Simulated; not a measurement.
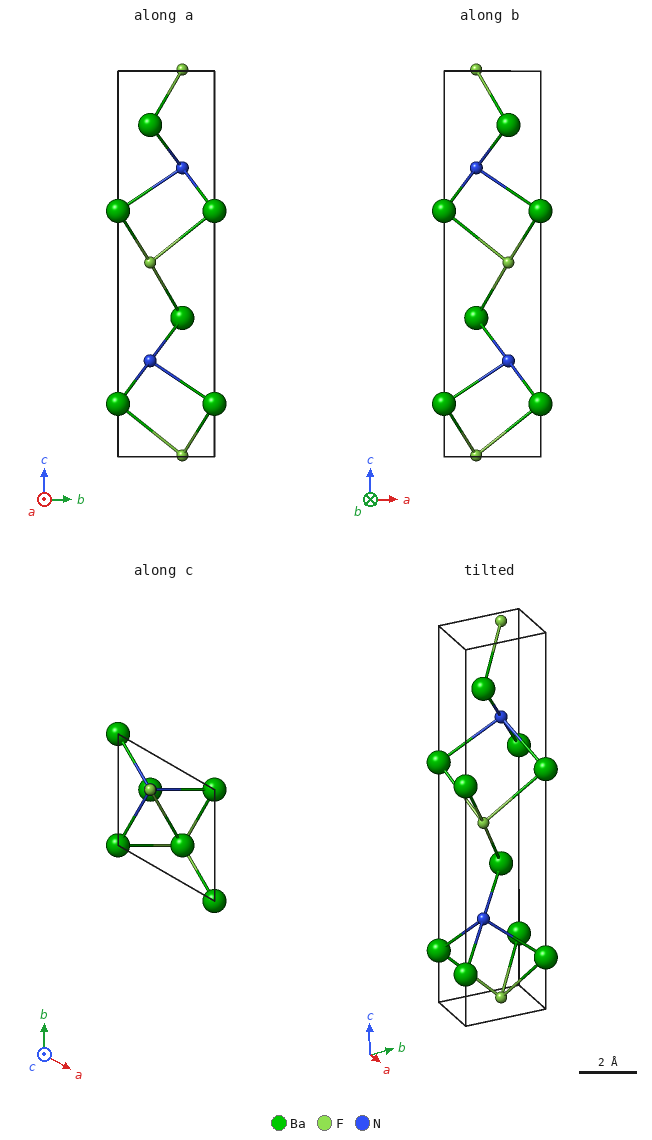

We look at a ball-and-stick model of the crystal along the a axis, along the b axis, along the c axis and slightly off an axis. Lines trace the edges of the unit cell.

Lattice parameters: a = 3.9549 Å, b = 3.9551 Å, c = 13.7029 Å, α = 89.953°, β = 90.094°, γ = 119.999°.

> Write down what is shown as a CIF in P1 with every atom of the cell, with free fractional coordinates to two decimals.

```cif
data_structure
_symmetry_space_group_name_H-M 'P 1'
_symmetry_Int_Tables_number 1
_cell_length_a 3.9549
_cell_length_b 3.9551
_cell_length_c 13.7029
_cell_angle_alpha 89.953
_cell_angle_beta 90.094
_cell_angle_gamma 119.999
_cell_volume 185.63
loop_
_atom_site_label
_atom_site_type_symbol
_atom_site_fract_x
_atom_site_fract_y
_atom_site_fract_z
_atom_site_occupancy
Ba1 Ba 0.33 0.67 0.36 1
F1 F 0.33 0.67 0.00 1
N1 N 0.33 0.67 0.75 1
N2 N 0.67 0.33 0.25 1
Ba2 Ba 0.67 0.33 0.86 1
F2 F 0.67 0.33 0.50 1
Ba3 Ba 0.00 0.00 0.14 1
Ba4 Ba 0.00 0.00 0.64 1
```

It derives from a textbook structure type filled with these elements (whether it is the usual form wasn't checked). The geometry is the end of a relaxation with DFT PBE, scalar-relativistic, plane waves, PAW.

Cost: the PBE cell relaxation behind this (8 atoms in its input) took 2.9 min (wall time) on one thread of Arm Neoverse V2, with a peak memory of 0.54 GiB. The command was `dft run input.yaml --threads 1 --pin off --max-ram 2560MiB --backend cpu --events-out ev --progress --plain --runs-dir out`. The host was shared, and the program was a development build.
